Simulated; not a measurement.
## TaN: a changed input and its effect

System: TaN (Pm-3m, 2 atoms in the cell).
Method of run A: DFT, PBE, PAW with the program's default frozen-core files, scalar-relativistic, no spin polarisation.

Its volume is 0.50 times that of the source entry. Text and figures count atoms from 1; the logs count them from 0 in places.

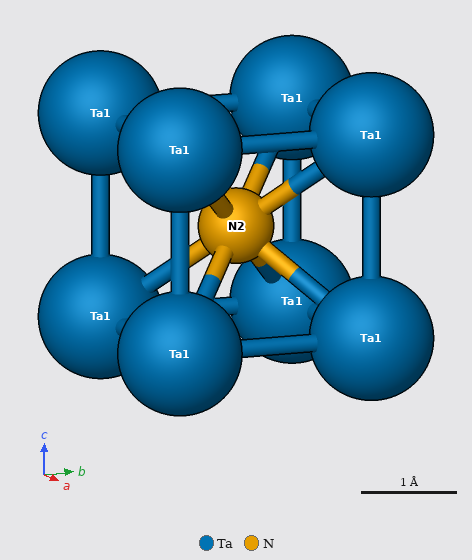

The structure (ball-and-stick view of the cell of the calculation, seen slightly off an axis; atoms are numbered from 1 in the order of the input). An atom can appear more than once, as a periodic image.

### Input file, run A
```yaml
crystal:
  lattice:
    - [2.1825448639, 0.0, 0.0]
    - [0.0, 2.1825448639, 0.0]
    - [0.0, 0.0, 2.1825448639]
  atoms:
    - { symbol: Ta, position: [0.0, 0.0, 0.0] }
    - { symbol: "N", position: [0.5, 0.5, 0.5] }
kpoints:
  mp_grid: { grid: [14, 14, 14] }
scf:
  occupations: { method: fermi_dirac, width: 0.05 }
hamiltonian:
  xc: pbe
  pseudopotentials: { kind: paw }
output:
  forces: true
  stress: true
  eigenvalues: true
  populations: true
```

Launched with:
```bash
dft run input.yaml --threads 1 --pin off --max-ram 2048MiB --backend cpu --events-out ev --progress --plain --runs-dir out
```

Hardware: 1 thread of Arm Neoverse V1, 112 GiB of memory available, shared host.

### Output, shortened to warnings, some set-up lines, iterations and results (run A)
```
Basis set: ecut = 420 eV, 203 PW (Γ), exchange–correlation on 30×30×30 points (8 copies of the dense FFT grid, shifted against one another)
Symmetry: 48 space group operations
k-points: 120 of 2744
Initial density: superposition of atomic densities (neutral atoms: chi_scale 0, normalization atom), corrected by the library's trained network
[...]
SCF iter   1: F=—  HF=-10302.953759 eV  |F-HF|=—  |Δ(HF+E_count)|=         —  Δρ=2.93e-1  dr2=8.02e0  ethr=1.77e-3  ⟨swp⟩=5.5  Hψ=8081  notcnv=0
SCF iter   2: F=—  HF=-10300.480460 eV  |F-HF|=—  |Δ(HF+E_count)|=    2.47e0  Δρ=1.15e-1  dr2=1.32e0  ethr=1.77e-3  ⟨swp⟩=3.0  Hψ=3958  notcnv=0  defer=20
SCF iter   3: F=—  HF=-10299.963571 eV  |F-HF|=—  |Δ(HF+E_count)|=   5.17e-1  Δρ=1.91e-2  dr2=1.06e-2  ethr=1.77e-3  ⟨swp⟩=3.3  Hψ=3674  notcnv=0  defer=20
SCF iter   4: F=—  HF=-10299.960020 eV  |F-HF|=—  |Δ(HF+E_count)|=   3.55e-3  Δρ=2.69e-3  dr2=5.93e-4  ethr=5.89e-5  ⟨swp⟩=2.7  Hψ=3708  notcnv=0  defer=20
SCF iter   5: F=—  HF=-10299.959846 eV  |F-HF|=—  |Δ(HF+E_count)|=   1.74e-4  Δρ=2.41e-4  dr2=1.11e-6  ethr=3.30e-6  ⟨swp⟩=2.4  Hψ=2347  notcnv=0  defer=20
SCF iter   6: F=—  HF=-10299.959851 eV  |F-HF|=—  |Δ(HF+E_count)|=   5.34e-6  Δρ=1.59e-5  dr2=6.99e-9  ethr=5.56e-10  ⟨swp⟩=7.5  Hψ=8561  notcnv=0
SCF iter   7: F=-10299.959851 eV  HF=-10299.959851 eV  |F-HF|=1.82e-11  |Δ(HF+E_count)|=   2.22e-9  Δρ=1.24e-6  dr2=6.00e-11  ethr=3.89e-11  ⟨swp⟩=2.1  Hψ=5040  notcnv=0
SCF 1 converged in 7 iterations: F = -10299.959851 eV  dr2 = 6.00e-11
SCF converged after 7 iterations
Free energy (F): -10299.959851 eV
Harris-Foulkes:  -10299.959851 eV  (|F-HF|=1.82e-11)
Internal energy: -10299.957753 eV  (E = F + TS)
E sigma→0 (E₀):  -10299.958802 eV
Entropy (-TS):   -0.002098 eV (-1.049 meV/atom)
Fermi energy:    44.770928 eV
--- Per-component energies (eV) ---
  E_band       = 321.182201
  E_kinetic    = 585.486604
  E_local      = -48.831596  (includes V_loc(G=0)·N_el)
  E_nonlocal   = 82.218466
  E_hartree    = 80.407675
  E_xc         = -299.760300
  E_vxc        = -308.366763  (∫ρ·V_xc dr)
  E_paw        = -8539.783213  (= ΣΔE_a)
  E_vpaw       = -150.140350  (= ΣTr[D̂ρ^β])
  E_aug_tail   = 0.000485  (compensation charges beyond the density's cutoff)
  E_ewald      = -2159.695874
  E_smearing   = -0.002098  (= −TS)
  E_closure    = 0.000000  (closes the sum)
  Σ components = -10299.959851   (vs F -10299.959851, Δ=0.00e0)
--- Forces (eV/Å), atoms counted from 1 ---
  atom   1  Ta    -0.00000000    -0.00000000    -0.00000000
  atom   2  N      0.00000000    -0.00000000     0.00000000
  max |Σ_I F_I| component: 1.64e-29 eV/Å
--- Stress (GPa, compression-positive) ---
      959.511214      -0.000000       0.000000
       -0.000000     959.511214       0.000000
        0.000000       0.000000     959.511214
  P = ⅓ Tr σ = 959.5112 GPa (9595.112 kbar)
--- Löwdin populations: 2 sites ---
  site symbol       q [e]
     0     Ta     12.4946
     1      N      5.4404
  spilling = 0.003613 (of n_electrons = 18.000000)
```

The input of run B differs as follows (lines with − go, lines with + come):
```diff
-  pseudopotentials: { kind: paw }
+  pseudopotentials: { kind: all_electron, lapw: { basis_error: 0.001 } }
```

How does run B compare with run A?

The total energies belong to different models, so their difference says nothing on which is more stable or more accurate. The pressure goes from 959.51 to 946.65 GPa. The SCF takes 8 iterations against 7. The plane waves at Γ go from 203 to 257. On the same kind of shared host run B took about 18 times as long. The two runs start from different initial densities, which also moves the count.

### Output, shortened to warnings, some set-up lines, iterations and results (run B)
```
Basis set: ecut = 527.8712355165706 eV, 257 PW (Γ), exchange–correlation at level 2
Symmetry: 48 space group operations
k-points: 120 of 2744
Initial density: superposition of atomic densities (chi_scale 0.1, normalization cell, long waves kept (reshape's long-wave potential 0.00 eV rms))
[...]
SCF iter   1: F=—  HF=-426045.050048 eV  |F-HF|=—  |Δ(HF+E_count)|=         —  Δρ=2.08e-1  dr2=2.95e0  ethr=5.68e-3  ⟨swp⟩=2.0  Hψ=25254  notcnv=0
SCF iter   2: F=—  HF=-426043.219177 eV  |F-HF|=—  |Δ(HF+E_count)|=    1.83e0  Δρ=6.40e-2  dr2=2.69e-1  ethr=5.18e-4  ⟨swp⟩=2.0  Hψ=20155  notcnv=0
SCF iter   3: F=—  HF=-426043.122815 eV  |F-HF|=—  |Δ(HF+E_count)|=         —  Δρ=2.11e-2  dr2=2.06e-2  ethr=5.18e-4  ⟨swp⟩=2.0  Hψ=12012  notcnv=0
SCF iter   4: F=—  HF=-426043.117897 eV  |F-HF|=—  |Δ(HF+E_count)|=   4.92e-3  Δρ=1.07e-2  dr2=4.57e-3  ethr=3.96e-5  ⟨swp⟩=2.0  Hψ=11424  notcnv=0
SCF iter   5: F=—  HF=-426043.117054 eV  |F-HF|=—  |Δ(HF+E_count)|=   8.43e-4  Δρ=4.77e-3  dr2=1.10e-3  ethr=8.79e-6  ⟨swp⟩=2.0  Hψ=11427  notcnv=0
SCF iter   6: F=—  HF=-426043.117085 eV  |F-HF|=—  |Δ(HF+E_count)|=   3.04e-5  Δρ=1.15e-3  dr2=6.82e-5  ethr=2.12e-6  ⟨swp⟩=2.0  Hψ=11413  notcnv=0
SCF iter   7: F=—  HF=-426043.117091 eV  |F-HF|=—  |Δ(HF+E_count)|=   6.11e-6  Δρ=1.46e-4  dr2=1.16e-6  ethr=1.31e-7  ⟨swp⟩=2.0  Hψ=11413  notcnv=0
SCF iter   8: F=-426043.117091 eV  HF=-426043.117091 eV  |F-HF|=9.31e-10  |Δ(HF+E_count)|=   9.89e-8  Δρ=9.40e-6  dr2=4.77e-9  ethr=2.23e-9  ⟨swp⟩=2.0  Hψ=11413  notcnv=0
SCF 1 converged in 8 iterations: F = -426043.117091 eV  dr2 = 4.77e-9
SCF converged after 8 iterations
Free energy (F): -426043.117091 eV
Harris-Foulkes:  -426043.117091 eV  (|F-HF|=9.31e-10)
Internal energy: -426043.114996 eV  (E = F + TS)
E sigma→0 (E₀):  -426043.116043 eV
Entropy (-TS):   -0.002095 eV (-1.048 meV/atom)
Fermi energy:    55.490113 eV
--- Per-component energies (eV) ---
  E_band       = -4280.826061
  E_kinetic    = 475589.843484
  E_xc         = -8841.996614
  E_electrostatic = -892790.961866  (all electrons and nuclei)
  E_smearing   = -0.002095  (= −TS)
  E_closure    = 0.000000  (closes the sum)
  E_atoms      = -426041.112071  (free atoms, spherical and without spin; not in F)
  Σ components = -426043.117091   (vs F -426043.117091, Δ=0.00e0)
  Basis errors (estimates in eV, not in F): energy 2.1e-4 per atom: plane waves 1.7e-4 (8.9e-5 summed), levels above the bands 7.8e-177, relativity 3.3e-8, radial functions 3.7e-5, core shells 1.5e-11; eigenvalues (radial functions only) 8.9e-6; not estimated: angular momenta, meshes, grids; target …
--- Forces (eV/Å), atoms counted from 1 ---
  atom   1  Ta    -0.00000000     0.00000000     0.00000000
  atom   2  N      0.00000000     0.00000000    -0.00000000
  max |Σ_I F_I| component: 8.68e-30 eV/Å
--- Stress (GPa, compression-positive) ---
      946.653896       0.000000      -0.000000
        0.000000     946.653896       0.000000
       -0.000000       0.000000     946.653896
  P = ⅓ Tr σ = 946.6539 GPa (9466.539 kbar)
--- Löwdin populations: 2 sites ---
  site symbol       q [e]
     0     Ta     72.5424
     1      N      7.3867
  spilling = 0.000886 (of n_electrons = 80.000000)
```

### The two runs side by side

| quantity | run A | run B |
| --- | --- | --- |
| outcome | converged | converged |
| free energy per atom (eV) | −5149.9799 | −213021.5585 |
| energy per atom, smearing taken to zero (eV) | −5149.9794 | −213021.5580 |
| pressure (GPa) | 959.51 | 946.65 |
| largest force (eV/Å) | 0.000 | 0.000 |
| SCF iterations | 7 | 8 |
| irreducible k-points | 120 | 120 |
| plane waves at Γ | 203 | 257 |
| wall time (shared host) | 2.3 s | 42 s |

For both runs: Spin–orbit coupling is left out, which matters for Ta. For run A: The cell is under a pressure of 960 GPa at this level, so it is not at its equilibrium volume. For run B: The cell is under a pressure of 947 GPa at this level, so it is not at its equilibrium volume.
